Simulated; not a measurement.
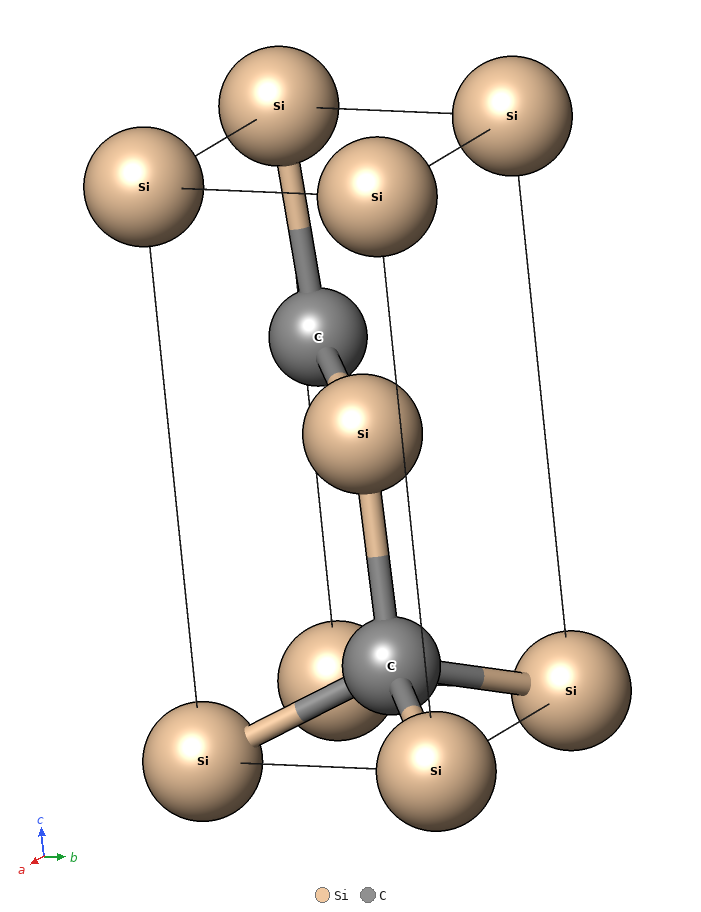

Drawn in the ball-and-stick manner and seen slightly off an axis. The parallelepiped is the unit cell. Cell: a = 3.07 Å, b = 3.10 Å, c = 5.44 Å, α = 74.37°, β = 75.74°, γ = 61.85°.

Where the cell comes from: a known structure type with the cell strained and the atoms shaken on purpose. No relaxation was applied. An electronic-structure calculation with the program was run on it.

### What structure is drawn here?

The formula is SiC. Apart from translations it has no symmetry (space group P1). It is a distorted form of a face-centred cubic structure, space group F-43m (No. 216) within 0.25 Å: zinc blende (sphalerite type). The cell comprises 2 formula units: 2 Si, 2 C. Si is linked to four C in a distorted tetrahedral arrangement at about 1.9 to 2.0 Å. Each C has four Si in a distorted tetrahedral arrangement at about 1.9 to 2.0 Å. The bonds build a three-dimensional framework.

Setup: unnamed code, DFT, PAW plane waves, PBE; 420 eV cutoff, k-points about 0.36 Å⁻¹ apart, Fermi-Dirac smearing of 0.036 eV, no spin polarisation.

### What is the electronic character?

A semiconductor at this level, with a gap of 1.57 eV on the k-mesh.

### How are the electrons shared out in a Bader analysis?

Si +2.67 to +2.73 e; C -2.70 e.

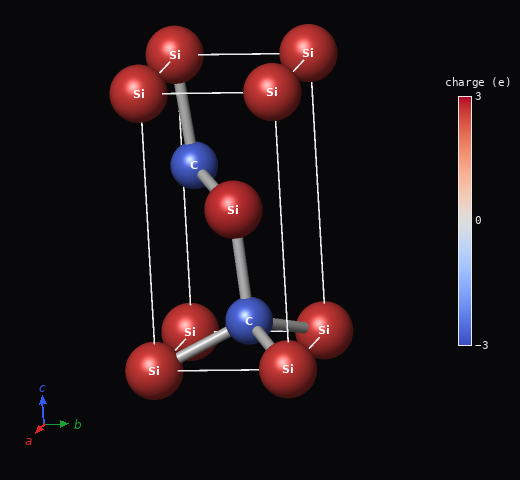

The atoms coloured by those charges. The run's cell of 4 atoms is drawn in a reduced setting, so axes and origin can differ from the first picture.

### Has the structure come to rest?

No. The largest force is 1.70 eV/Å, on C. The pressure is -6.6 GPa, so the cell would contract. The stress isn't hydrostatic: its largest component is 10.6 GPa in size.

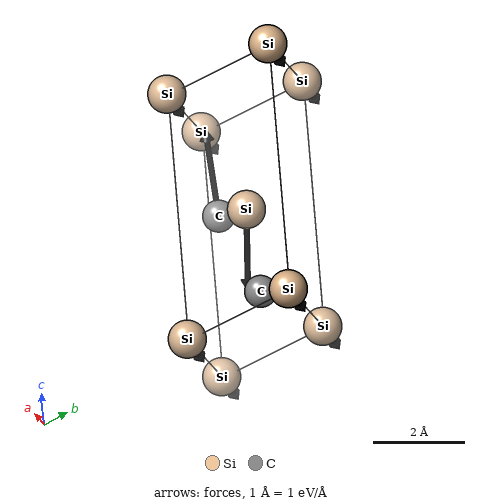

The forces as arrows. The run's cell of 4 atoms is drawn in a reduced setting, so axes and origin can differ from the first picture.

Run time: the run behind this (4 atoms in its input) needed 49 s (wall time) on 2 threads (processor not recorded). The program was a development build.
